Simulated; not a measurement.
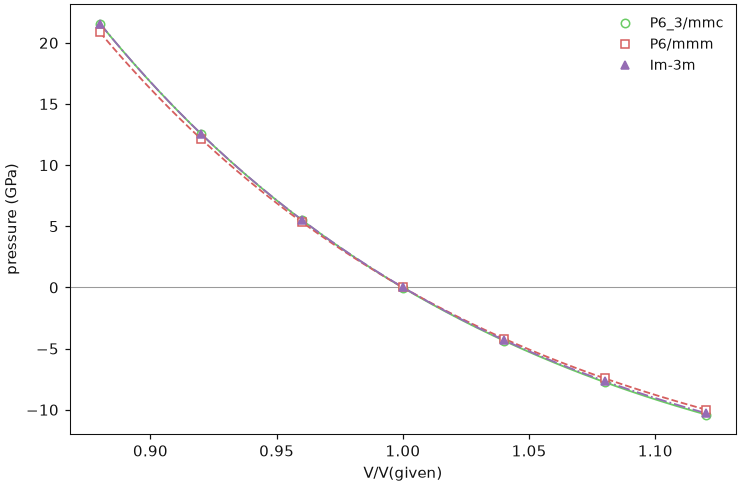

Pressure against V/V(given), with one curve for each structure, for Cu.

Settings that differ: P6_3/mmc: k mesh 16×16×8; P6/mmm: k mesh 10×10×14; Im-3m: k mesh 17×17×17; V(given) differs: P6_3/mmc 12.42 Å³/atom, P6/mmm 12.63 Å³/atom, Im-3m 12.44 Å³/atom.

The fitted equilibrium volumes, smallest first, are P6_3/mmc 12.42, Im-3m 12.44, P6/mmm 12.63 Å³/atom. The fitted bulk moduli, smallest first, are P6/mmm 118, Im-3m 121, P6_3/mmc 122 GPa. For P6_3/mmc, the pressure falls from 21.57 GPa at V/V(given) 0.88 to −10.39 GPa at 1.12, and changes sign near 1.00. For P6/mmm, the pressure falls from 20.85 GPa at V/V(given) 0.88 to −9.99 GPa at 1.12, and changes sign near 1.00. For Im-3m, the pressure falls from 21.57 GPa at V/V(given) 0.88 to −10.28 GPa at 1.12, and changes sign near 1.00.

Method: plane-wave DFT, scalar-relativistic PAW made under PBE with cores redone for the functional, no dispersion; the given relaxed cell is scaled uniformly, energy at zero smearing counts from the unscaled cell, pressure at the given Fermi-Dirac smearing is positive in compression. Level: RPBE, no spin polarisation.

```csv
setting,value
wave cutoff,420 eV
smearing width,0.1 eV
```

Cost: 21 timed runs behind this (RPBE equation of state) took 1.1 to 6 s of wall time each (median 2.7 s), on 2 threads of Arm Neoverse V1 or Arm Neoverse V2 (where recorded). Some hosts were shared, so the times are rough. The program was a development build.
